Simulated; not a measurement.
# A series of single points on Cu

System: Cu (Fm-3m, 1 atom in the cell).
Method: DFT PBE, scalar-relativistic, plane waves, PAW, no spin polarisation.

The 6 runs differ only in the geometry, by an even scaling of the cell at fixed fractional positions. The structure was made by a generator, so it may or may not be a known phase.

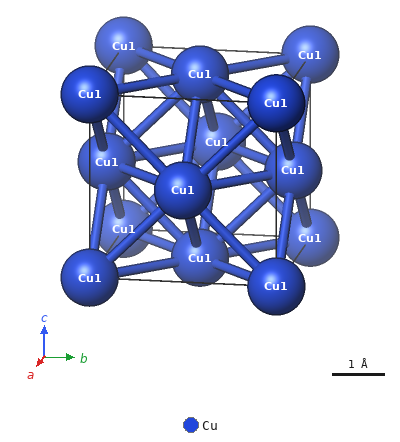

Figure 1. The structure of run 4 (ball-and-stick view of the cell 4 times as large as that of the calculation, set on its symmetry axes, seen slightly off an axis; atoms are numbered from 1 in the order of the input). An atom can appear more than once, as a periodic image.

**Input of run 4**
```yaml
crystal:
  lattice:
    - [0.0, 1.8328073523, 1.8328073523]
    - [1.8328073523, 0.0, 1.8328073523]
    - [1.8328073523, 1.8328073523, 0.0]
  atoms:
    - { symbol: Cu, position: [0.0, 0.0, 0.0] }
basis:
  ecutwfc: 420
kpoints:
  mp_grid: { grid: [26, 26, 26] }
hamiltonian:
  xc: pbe
scf:
  occupations: { method: gaussian, width: 0.1 }
output:
  forces: true
  stress: true
  eigenvalues: true
```

Command:
```bash
dft run input.yaml --threads 1 --pin off --max-ram 2560MiB --backend cpu --events-out ev --progress --plain --runs-dir out
```

Lattice vectors (Å) and fractional positions of run 4:
```
   0.000000    1.832807    1.832807
   1.832807    0.000000    1.832807
   1.832807    1.832807    0.000000
Cu  0.000000  0.000000  0.000000
```

Run 2 differs from it as follows:
```diff
-    - [0.0, 1.8328073523, 1.8328073523]
-    - [1.8328073523, 0.0, 1.8328073523]
-    - [1.8328073523, 1.8328073523, 0.0]
+    - [0.0, 1.7777896002, 1.7777896002]
+    - [1.7777896002, 0.0, 1.7777896002]
+    - [1.7777896002, 1.7777896002, 0.0]
```

**Results, with one run withheld**

```tsv
run	volume per atom (Å³)	free energy per atom, from the lowest run given (meV)	pressure (GPa)
1	10.879	47.07	16.84
2	11.238	?	?
3	11.596	0.62	4.64
4	12.313	0.00	−3.86
5	12.672	12.35	−7.08
6	13.150	38.89	−10.56
```

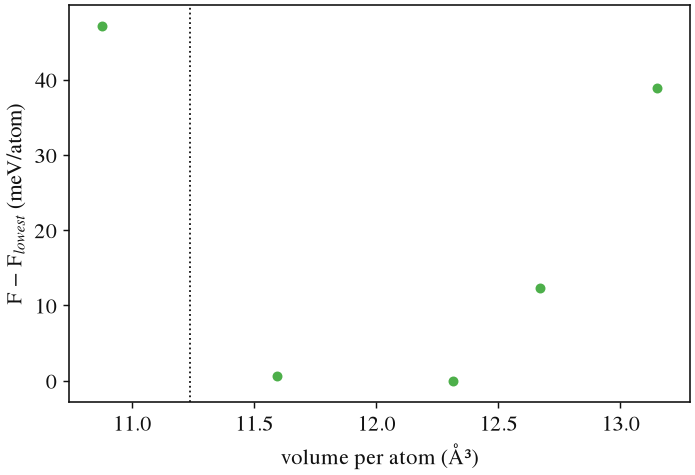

Figure 2. Free energy per atom of the runs given; the dotted line marks run 2.

What should run 2 give?

A cubic polynomial in V^(−2/3) (the Birch–Murnaghan form), fitted to the 5 runs given, misses them by at most 0.01 meV per atom. With x = V^(−2/3) − 0.18998 Å⁻², it reads F = −3.906 − 821.88 x + 3.1989e+05 x² + 8.6588e+05 x³ (meV per atom). At run 2 it gives 17.00 meV per atom, and the run itself gives 17.04. The slope of the fit gives a pressure −dF/dV of 10.19 GPa there, and the run prints 10.19 GPa. The fit has its minimum at 11.956 Å³ per atom, where V d²F/dV² gives 141 GPa: the bulk modulus at this level, since symmetry fixes the shape and the positions.

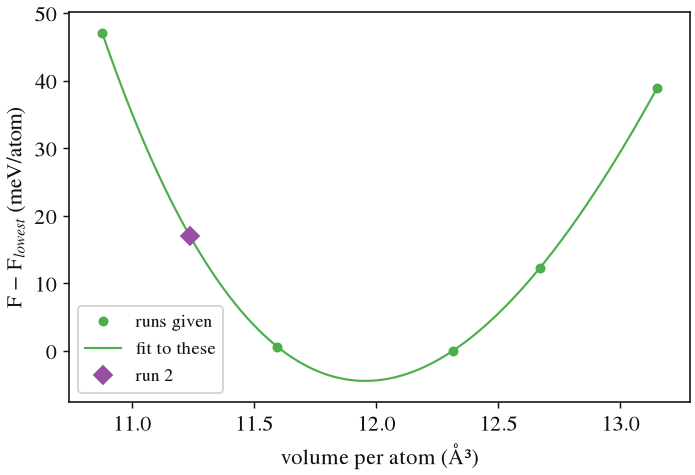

Figure 3. The fit and the withheld run.

**Output, shortened to warnings, some set-up lines, iterations and results (run 2)**
```
Basis set: ecut = 420 eV, 229 PW (Γ), exchange–correlation on 36×36×36 points (8 copies of the dense FFT grid, shifted against one another)
Symmetry: 48 space group operations
k-points: 511 of 17576
Initial density: superposition of atomic densities (neutral atoms: chi_scale 0, normalization atom), corrected by the library's trained network
[...]
SCF iter   1: F=—  HF=-6625.154067 eV  |F-HF|=—  |Δ(HF+E_count)|=         —  Δρ=1.33e-3  dr2=1.02e-4  ethr=1.77e-3  ⟨swp⟩=5.3  Hψ=35873  notcnv=0
SCF iter   2: F=—  HF=-6625.154167 eV  |F-HF|=—  |Δ(HF+E_count)|=   1.00e-4  Δρ=4.08e-4  dr2=4.80e-6  ethr=5.38e-7  ⟨swp⟩=2.2  Hψ=14930  notcnv=0
SCF iter   3: F=—  HF=-6625.154180 eV  |F-HF|=—  |Δ(HF+E_count)|=   1.30e-5  Δρ=1.68e-4  dr2=1.15e-6  ethr=2.53e-8  ⟨swp⟩=2.6  Hψ=10601  notcnv=0
SCF iter   4: F=-6625.154182 eV  HF=-6625.154182 eV  |F-HF|=2.27e-9  |Δ(HF+E_count)|=   1.84e-6  Δρ=1.34e-5  dr2=6.05e-9  ethr=6.07e-9  ⟨swp⟩=2.1  Hψ=9361  notcnv=0
SCF iter   5: F=-6625.154182 eV  HF=-6625.154182 eV  |F-HF|=2.56e-10  |Δ(HF+E_count)|=   7.11e-9  Δρ=2.09e-6  dr2=9.61e-11  ethr=3.19e-11  ⟨swp⟩=2.4  Hψ=11308  notcnv=0
SCF iter   6: F=-6625.154182 eV  HF=-6625.154182 eV  |F-HF|=7.28e-12  |Δ(HF+E_count)|=  3.03e-10  Δρ=1.21e-7  dr2=6.86e-13  ethr=1.00e-12  ⟨swp⟩=2.0  Hψ=20949  notcnv=0
SCF 1 converged in 6 iterations: F = -6625.154182 eV  dr2 = 6.86e-13
SCF converged after 6 iterations
Free energy (F): -6625.154182 eV
Harris-Foulkes:  -6625.154182 eV  (|F-HF|=7.28e-12)
Internal energy: -6625.152799 eV  (E = F + TS)
E sigma→0 (E₀):  -6625.153491 eV
Entropy (-TS):   -0.001383 eV (-1.383 meV/atom)
Fermi energy:    17.885880 eV
--- Per-component energies (eV) ---
  E_band       = -341.113460
  E_kinetic    = 300.635966
  E_local      = -3958.220397  (includes V_loc(G=0)·N_el)
  E_nonlocal   = 389.178918
  E_hartree    = 1746.993886
  E_xc         = -90.054782
  E_vxc        = -116.251487  (∫ρ·V_xc dr)
  E_paw        = -1662.142625  (= ΣΔE_a)
  E_vpaw       = -450.444528  (= ΣTr[D̂ρ^β])
  E_aug_tail   = 0.000228  (compensation charges beyond the density's cutoff)
  E_ewald      = -3351.543993
  E_smearing   = -0.001383  (= −TS)
  E_closure    = -0.000000  (closes the sum)
  Σ components = -6625.154182   (vs F -6625.154182, Δ=0.00e0)
--- Forces (eV/Å), atoms counted from 1 ---
  atom   1  Cu    -0.00000000     0.00000000     0.00000000
  max |Σ_I F_I| component: 1.89e-31 eV/Å
--- Stress (GPa, compression-positive) ---
       10.191354       0.000000       0.000000
        0.000000      10.191354      -0.000000
        0.000000       0.000000      10.191354
  P = ⅓ Tr σ = 10.1914 GPa (101.914 kbar)
```

Time and hardware: 6 timed runs behind this (PBE single point) needed 4.3 to 4.7 s of wall time each (median 4.5 s), on one thread of Arm Neoverse V2. The hosts were shared, and the program was a development build.
